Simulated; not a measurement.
```
CELL_PARAMETERS angstrom
3.08612 0.00000 0.00000
0.00000 3.08612 0.00000
0.00000 0.00000 3.08612
ATOMIC_POSITIONS crystal
C 0.00000 0.00000 0.00000
C 0.50000 0.50000 0.00000
C 0.50000 0.00000 0.50000
C 0.00000 0.50000 0.50000
```

Space group Fm-3m; a generated structure, not necessarily the stable one; PAW files of the earlier set (soft_1).

These are results of DFT, PBE, PAW with the program's earlier generated frozen-core files (soft_1), scalar-relativistic, not measurements.

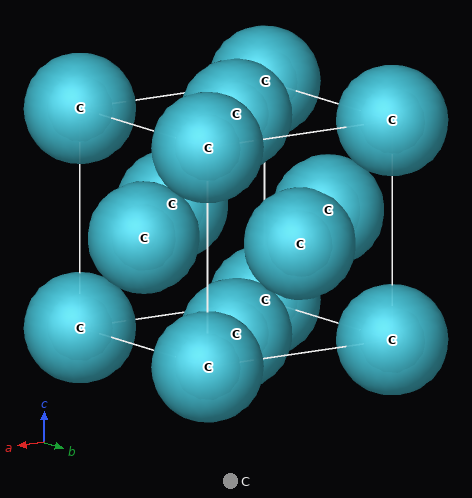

C. Isosurface of the electron localisation function at 0.7 (cyan), seen at an oblique angle. Core shells and regions of very low density are left out.

In a PAW calculation such maps are meaningful between the atoms, not at the nuclei.

Describe the localisation domains.

The surface consists of four regions wrapped around C (the valence shell of each), counted in one cell of 4 atoms. Any copies at cell faces, edges or corners count once.

Values along some short contacts:
C–C (2.18 Å): the ELF peaks at about 0.80 in the valence shell of C, 0.6 Å from its nucleus, and drops to about 0.35 between the two atoms.

Time and hardware: the run behind this took 7.6 s of wall time on one thread of Arm Neoverse V1, with a peak memory of 0.26 GiB. The command was `dft run input.yaml --threads 1 --pin off --max-ram 2048MiB --backend cpu --events-out ev --progress --plain --runs-dir out`. The host was shared, and the program was a development build.
